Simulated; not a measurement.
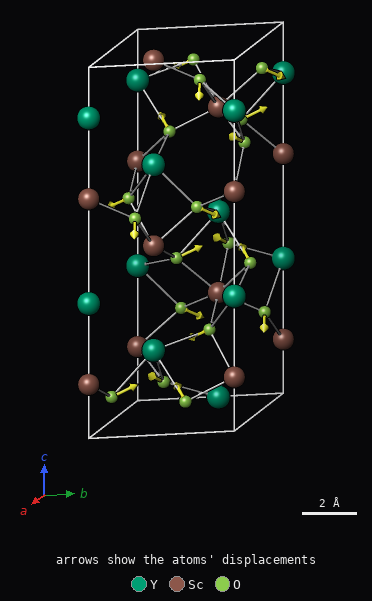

One vibrational mode of solid YScO₃ (a generated structure) at the zone centre. The yellow arrows give the relative displacements of the atoms. A ball-and-stick model of the conventional cell (3 times the calculation's cell), seen slightly off an axis. Lengths and directions refer to the drawn axes.

Level of theory: DFT PBE, scalar-relativistic, plane waves, PAW. (plane-wave cutoff 420 eV; k-point mesh 6 × 6 × 6; occupations fixed; no spin polarisation)

Frequencies are those without the non-analytic (LO–TO) term.

Describe the mode and give its frequency.

Answer. This is the A₂ mode at 524 cm⁻¹, optical level 17 of 18, counted from below, silent by symmetry (neither infrared- nor Raman-active). The Y and Sc atoms hardly move; atoms of one kind move against one another, with no net shift of their sublattice.

The PBE phonon run behind this took 25 min of wall time on one thread of AMD EPYC 7R43 (Zen 3), with a peak memory of 1.9 GiB. The host was shared, so the time is rough. The program was a development build.
